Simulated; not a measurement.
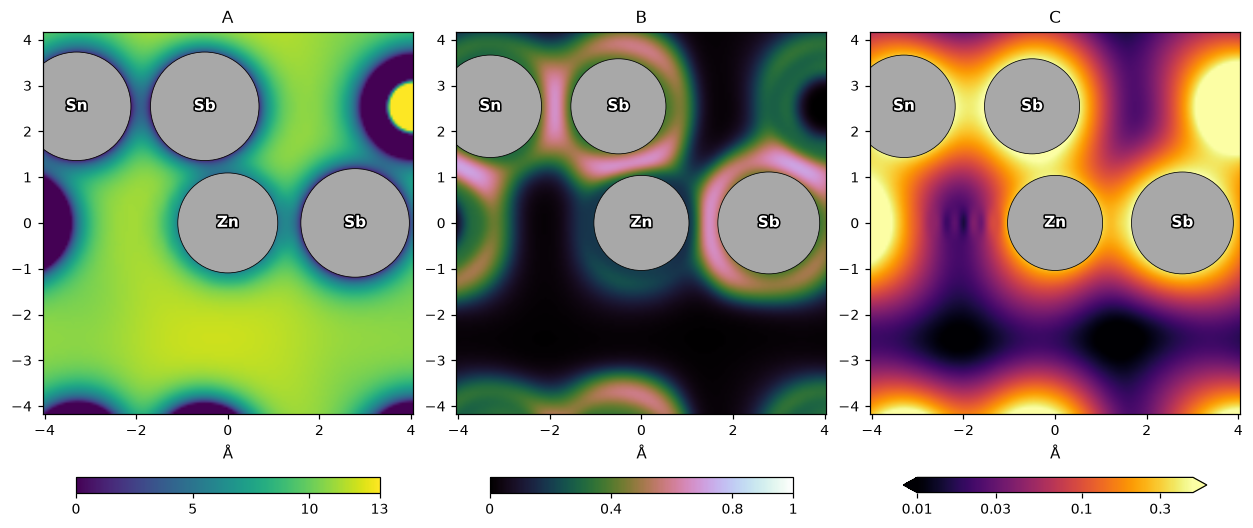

ZnSnSb₂: 3 fields on the (110) plane of the conventional cell, with unlabelled colour scales. Grey discs cover the atomic cores.

Space group P3m1; started from the II-IV-V2 ordering on wurtzite lattice prototype, which need not be the ambient phase; changed on purpose from its base cell (epitaxial xy strain -1.0%).

The calculation used DFT, r2SCAN, plane waves, PAW.

Question: Which field does each panel show? The fields are: electron localisation function, electrostatic potential energy of an electron and valence pseudo-density.

Answer: Panel A: electrostatic potential energy of an electron (low next to the atoms, rising into the space between them). Panel B: electron localisation function. Panel C: valence pseudo-density. From the grid: Zn–Sb (2.59 Å): the density is about 0.43 e/Å³ at the midpoint; the ELF peaks at about 0.65 between the atoms. Sn–Sb (2.80 Å): the density is about 0.39 e/Å³ at the midpoint; the ELF peaks at about 0.65 between the atoms.

Cost: the r2SCAN single point behind this (4 atoms in its input) needed 19 s (wall time) on 2 threads (processor not recorded). Command: `dft run input.yaml --threads 2 --pin off --max-ram 2211MiB --backend cpu --events-out ev --progress --plain --runs-dir out`. The program was a development build.
